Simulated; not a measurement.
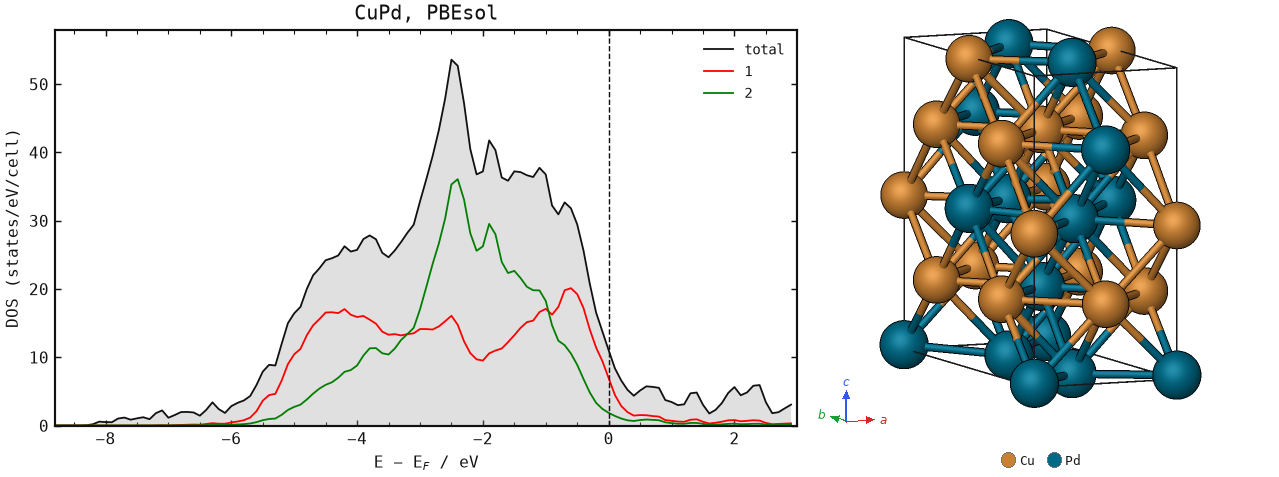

Density of states, beside the structure. Energies are counted from the Fermi level. The partial curves are projected on Löwdin-orthogonalised atomic shells; they sum to less than the total at higher energies, where shells without a projector contribute.

Structure: CuPd, space group Amm2 (No. 38), 16 atoms in the cell; a = 6.48 Å, b = 6.48 Å, c = 6.48 Å, α = 110.62°, β = 110.01°, γ = 107.80°.

Level of theory: DFT PBEsol, scalar-relativistic, plane waves, PAW, no spin polarisation, 6×6×6 k mesh, 420 eV cutoff.

Question: The numbered curves are projections. Which is which? The candidates: Cu 3d, Pd 4d.

Answer: 1 is Pd 4d; 2 is Cu 3d.

Question: What is the density of states at the Fermi level?

Answer: It is a metal. The density of states at the Fermi level isn't well fixed here: it changes fast, and within 0.3 eV it runs from 5.2 to 21 per eV and cell.

Cost: the PBEsol single point behind this (16 atoms in its input) took 91 s on 4 threads of Intel Xeon 6975P-C (Granite Rapids), with a peak memory of 2.9 GiB. The host was shared, and the program was a development build.
